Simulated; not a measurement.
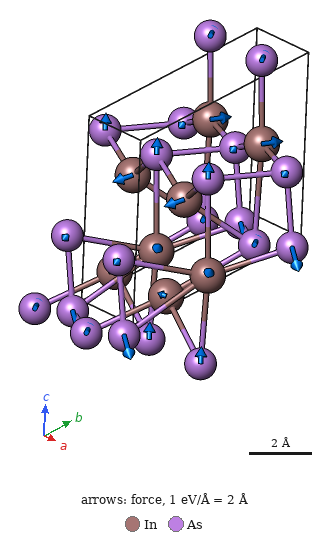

Starting geometry of an amorphous cell of composition InAs (coarse preliminary run) with the computed forces as blue arrows. The picture is a ball-and-stick view of the cell of the calculation, reduced to other axes, repeated 2 × 1 × 1 with one cell outlined, seen slightly off an axis. Lengths and directions refer to the drawn axes.

Case: atoms packed at random at 1.08 times the crystal's volume, relaxed further on a centred mesh.

These are results of DFT PBE, scalar-relativistic, plane waves, PAW, not measurements.

Input file:
```yaml
crystal:
  lattice:
    - [5.7786561962, 0.408239141, 0.1901613814]
    - [0.3795721403, 6.0299413619, 1.394361666]
    - [0.2117554144, 1.4371659045, 5.9868051891]
  atoms:
    - { symbol: In, position: [0.6196542687, 0.8275747165, 0.9275639356] }
    - { symbol: In, position: [0.6261394554, 0.264957701, 0.3804535054] }
    - { symbol: In, position: [0.6643253616, 0.3587252468, 0.826419691] }
    - { symbol: In, position: [0.1492346294, 0.7002958426, 0.8290555024] }
    - { symbol: As, position: [0.1339430344, 0.3526626743, 0.379128023] }
    - { symbol: As, position: [0.6326024853, 0.8047785091, 0.400007698] }
    - { symbol: As, position: [0.1564436363, 0.1703273635, 0.8490991943] }
    - { symbol: As, position: [0.0813427739, 0.7711913519, 0.3446535249] }
  symmetry: { detect: false }
basis:
  ecutwfc: 420
kpoints:
  mp_grid: { grid: [4, 4, 4] }
hamiltonian:
  xc: pbe
scf:
  occupations: { method: gaussian, width: 0.1 }
  lower_state_search: "off"
output:
  forces: true
  stress: true
  eigenvalues: true
relax:
  adjacent_minimum: "off"
  f_tol: 0.04
  max_steps: 25
  cell: { stress_tol: 0.3 }
```

Command:
```bash
dft run input.yaml --threads 2 --pin off --max-ram 5120MiB --backend cpu --events-out ev --progress --plain --runs-dir out
```

Is this structure relaxed? If not, where do the atoms go?

Answer. It isn't relaxed: the largest force vector, on As8, is 0.62 eV/Å. The final displacements follow the starting forces only in part (cosine between the two patterns 0.33). After 6 accepted moves (7 points after the start) the energy has fallen by 37.6 meV per atom. Largest force component: 0.55 eV/Å at the start, 0.025 eV/Å at the end. Pressure: 0.76 GPa at the start and −0.01 GPa at the end. At 1 point the geometry stayed and the basis and grid were re-selected for the new cell (energy shift of 0.2 meV per atom at most each time). The largest move relative to the cell is that of As7, 0.63 Å along [1 0 2]. Largest moves by element: As 0.63 Å, In 0.55 Å. The drawn cell changes as follows: a 5.796 → 5.800 Å (+0.1 %), b 6.161 → 6.320 Å (+2.6 %), c 6.201 → 6.210 Å (+0.1 %), α 63.4° → 64.5°, β 82.1° → 80.7°, γ 85.3° → 86.0°; the volume changes by +3.4 %. Some distances before and after: In3–As7 3.283 → 4.026 Å, In1–As7 3.882 → 3.278 Å, In4–As8 3.381 → 3.664 Å, In1–As7 (another image) 3.113 → 2.905 Å. Among the angles between lasting bonds that change: In3–As7–In4 103.2° → 123.8°, As5–In4–As8 147.0° → 167.6°, In3–In1–As7 63.7° → 83.8°.

Limits of the set-up: the periodic images lie only 5.8 Å apart, so the values are limited by the cell's size.

The PBE cell relaxation behind this (8 atoms in its input) took 4.3 min on 2 threads of Intel Xeon at 2.7 GHz, with a peak memory of 0.72 GiB. The host was shared, and the program was a development build.
